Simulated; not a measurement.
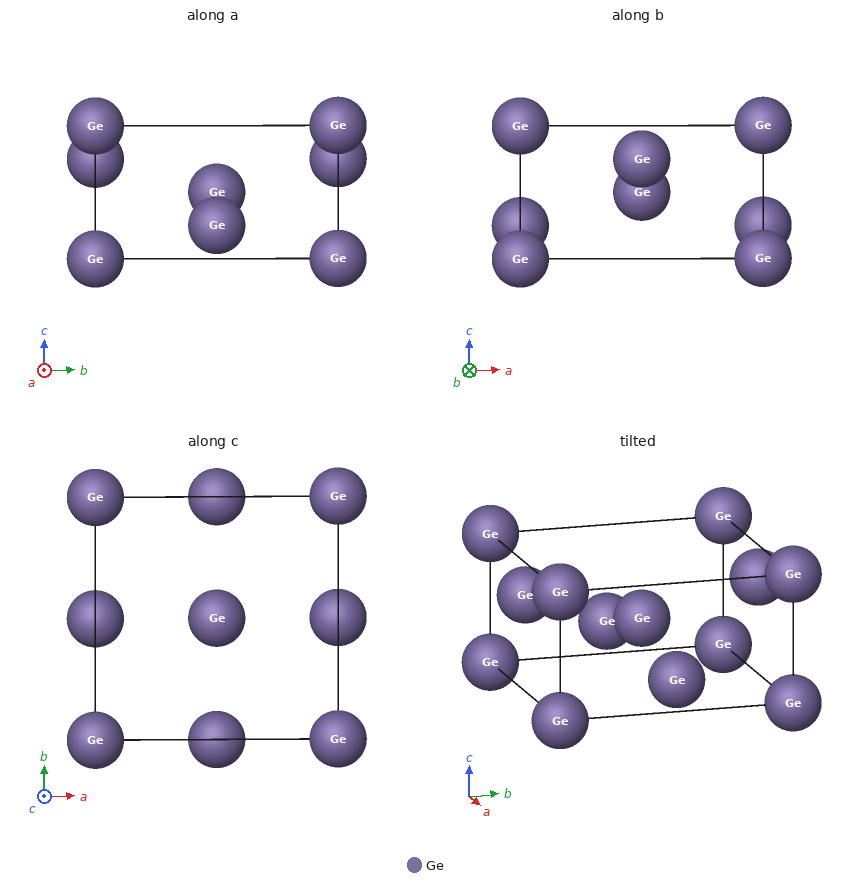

Figure: spheres-only view along the a axis, along the b axis, along the c axis and slightly off an axis. The frame is the drawn cell (a repeat of the simulation cell); atoms at its boundary are shown with their periodic copies.

Lattice parameters: a = 5.1166 Å, b = 5.1166 Å, c = 2.8039 Å, α = 89.861°, β = 89.861°, γ = 89.675°.

Question: Give the structure in the form of a CIF in P1 with every atom of the cell.

Answer:
```cif
data_structure
_symmetry_space_group_name_H-M 'P 1'
_symmetry_Int_Tables_number 1
_cell_length_a 5.1166
_cell_length_b 5.1166
_cell_length_c 2.8039
_cell_angle_alpha 89.861
_cell_angle_beta 89.861
_cell_angle_gamma 89.675
_cell_volume 73.40
loop_
_atom_site_label
_atom_site_type_symbol
_atom_site_fract_x
_atom_site_fract_y
_atom_site_fract_z
_atom_site_occupancy
Ge1 Ge 0.0000 0.9999 0.0001 1
Ge2 Ge 0.4999 0.0000 0.7501 1
Ge3 Ge 0.5000 0.4999 0.5001 1
Ge4 Ge 0.9999 0.5000 0.2501 1
```

Origin of the cell: a structure type filled with this element by a generator (whether the element takes this form wasn't checked). Earlier steps of the study may have refined or changed the cell and positions. It went into a calculation with the program.

Timing: the PBEsol equation of state behind this (2 atoms in its input) took 40 s on 2 threads (processor not recorded). The program was a development build.
